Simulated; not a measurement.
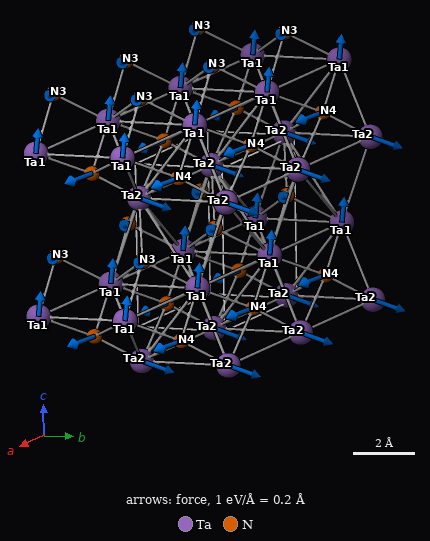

Starting geometry of a crystal of TaN (a generated structure, set up in P1) (coarse preliminary run) with the computed forces as blue arrows. Style: ball-and-stick. Shown: the cell of the calculation, repeated 3 × 2 × 2 with one cell outlined, from a free direction.

The calculation used DFT PBE, scalar-relativistic, plane waves, PAW. Settings: plane-wave cutoff 420 eV; k-point mesh 8 × 8 × 8; occupations gaussian; smearing width 0.2 eV; no spin polarisation; cell and atoms relaxed; force threshold 0.025 eV/Å; at most 60 steps.

**Is this structure relaxed? If not, where do the atoms go?**

It isn't relaxed: the largest force vector, on N4, is 6.24 eV/Å. The final displacements follow the starting forces only in part (cosine between the two patterns 0.79). Ta2 moves most relative to the cell: 0.36 Å along [−2 3 −1]. By element the largest moves are Ta 0.36 Å, N 0.27 Å. The volume changes by +3.6 %, with a 3.089 → 3.113 Å (+0.8 %), b 3.060 → 3.112 Å (+1.7 %), c 5.410 → 5.443 Å (+0.6 %), α 91.0° → 90.0°, β 105.6° → 106.6°, γ 120.7° → 120.0°. Some distances before and after: Ta2–N3 2.745 → 2.209 Å, Ta1–Ta2 3.539 → 3.135 Å, Ta1–Ta2 (another image) 2.750 → 3.135 Å, Ta2–N4 1.829 → 2.209 Å. New near contacts form: Ta2–N3 (2.74 → 2.21 Å). Among the angles between lasting bonds that change: Ta1–N3–Ta2 110.8° → 90.4°, Ta1–N3–Ta2 162.1° → 180.0°, Ta1–N3–Ta2 163.4° → 180.0°. The space group (tolerance 0.01 Å) goes from P1 (No. 1) to R-3m (No. 166). After 5 accepted moves (7 points after the start) the energy has fallen by 477 meV per atom. The largest force component goes from 4.9 to 0.00065 eV/Å. Pressure: 41.94 GPa at the start and 0.01 GPa at the end. The SCF was repeated twice at an unchanged geometry on a basis and grid sized afresh for the cell, which shifted the energy by 1.5 meV per atom at most.

The PBE cell relaxation behind this (4 atoms in its input) needed 3.6 min of wall time on one thread of Arm Neoverse V1, with a peak memory of 0.52 GiB. Launch command: `dft run input.yaml --threads 1 --pin off --max-ram 2560MiB --backend cpu --events-out ev --progress --plain --runs-dir out`. The host was shared, so the time is rough. The program was a development build.
